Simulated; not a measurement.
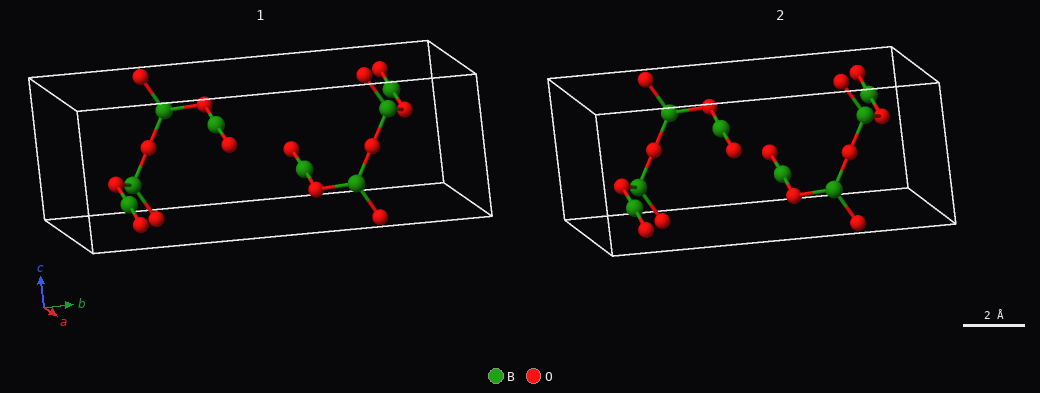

Two geometries of crystalline B₂O₃ (built on the Sc2Se3-15 type type), drawn at one scale. One is the start of a relaxation, the other its converged end. The picture is a ball-and-stick view of the conventional cell (2 times the calculation's cell), seen slightly off an axis. Lengths and directions refer to the drawn axes.

Computed with DFT, r2SCAN+rVV10, plane waves, PAW. Settings: plane-wave cutoff 500 eV; k-point mesh 6 × 6 × 6; occupations fermi dirac; smearing width 0.03 eV; no spin polarisation; cell and atoms relaxed; force threshold 0.01 eV/Å; at most 120 steps.

> Which one is relaxed?

Structure 2 is the relaxed one. The energy falls by 81.2 meV per cell of the calculation in 13 accepted moves (15 points after the start). The largest force component goes from 0.38 to 0.0011 eV/Å. Pressure: −1.53 GPa at the start and 0.00 GPa at the end. The SCF was repeated twice at an unchanged geometry on a basis and grid sized afresh for the cell, which shifted the energy by 11.9 meV per cell of the calculation at most. The largest moves relative to the cell, 0.24 Å, are those of O atoms. By element the largest moves are O 0.24 Å, B 0.23 Å. The volume changes by −16.6 %, with a 4.666 → 4.609 Å (−1.2 %), b 14.132 → 12.162 Å (−13.9 %), c 4.763 → 4.741 Å (−0.5 %), β 108.8° → 111.2°. Some distances before and after: B–O 1.263 → 1.257 Å, B–O 1.571 → 1.567 Å. The space group stays C2/c (No. 15). Cost: 3.4 min on 4 threads of Arm Neoverse V2 (shared host), peak memory 1.5 GiB.
